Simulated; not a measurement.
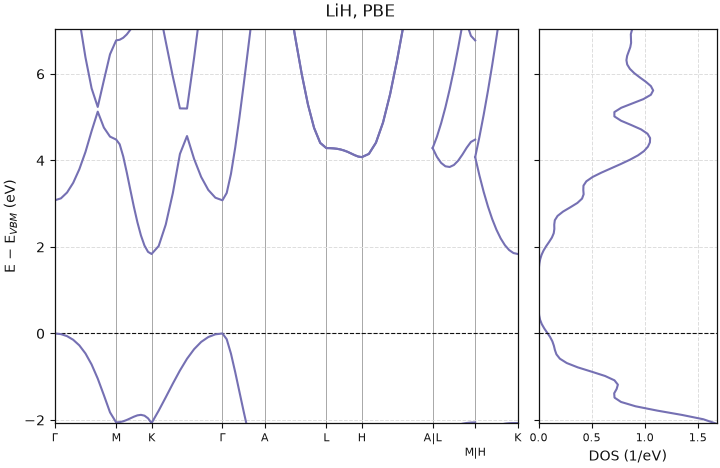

Band structure and density of states. Energies are counted from the top of the valence band. The DOS curve is built from the levels of the k mesh with Gaussians 0.55 eV wide, which also blur the band edges; ripples of that width can come from the mesh.

Question: Which Bravais lattice do the labels of the path belong to?

Answer: A hexagonal (primitive) lattice: the path Γ–M–K–Γ–A–L–H–A|L–M|H–K runs through the special points of its Brillouin zone.

System: LiH (wurtzite type before relaxing), space group P6_3/mmc (No. 194), 4 atoms in the cell, relaxed with r2SCAN.

```cif
data_structure
_symmetry_space_group_name_H-M 'P 1'
_symmetry_Int_Tables_number 1
_cell_length_a 3.2558
_cell_length_b 3.2558
_cell_length_c 4.0684
_cell_angle_alpha 90.000
_cell_angle_beta 90.000
_cell_angle_gamma 120.000
_cell_volume 37.35
loop_
_atom_site_label
_atom_site_type_symbol
_atom_site_fract_x
_atom_site_fract_y
_atom_site_fract_z
_atom_site_occupancy
Li1 Li 0.33333 0.66667 0.93749 1
Li2 Li 0.66667 0.33333 0.43749 1
H1 H 0.33333 0.66667 0.43751 1
H2 H 0.66667 0.33333 0.93751 1
```

Computed with an electronic-structure code: PBE, built-in PAW set, no spin polarisation, no spin-orbit coupling, 12×12×6 k mesh, 420 eV cutoff.

Question: What does the band structure say about the gap?

Answer: A semiconductor. The gap along this path is 1.84 eV and indirect, from the valence-band top at Γ to the conduction-band bottom at K; the smallest direct gap is 3.08 eV, at Γ.

Question: How many bands meet at the valence-band top?

Answer: The top valence level at Γ is a single band, not degenerate (spin aside).

LDA, GGA and most meta-GGA functionals understate gaps. The usual form of LiH is rocksalt.

The PBE band structure behind this (4 atoms in its input) needed 0.79 s of wall time on 2 threads of Intel Xeon 6975P-C (Granite Rapids), with a peak memory of 0.35 GiB. Launch command: `dft run input.yaml --threads 2 --pin off --max-ram 2211MiB --backend cpu --events-out ev --progress --plain --runs-dir out`. The host was shared, so the time is rough. The program was a development build.
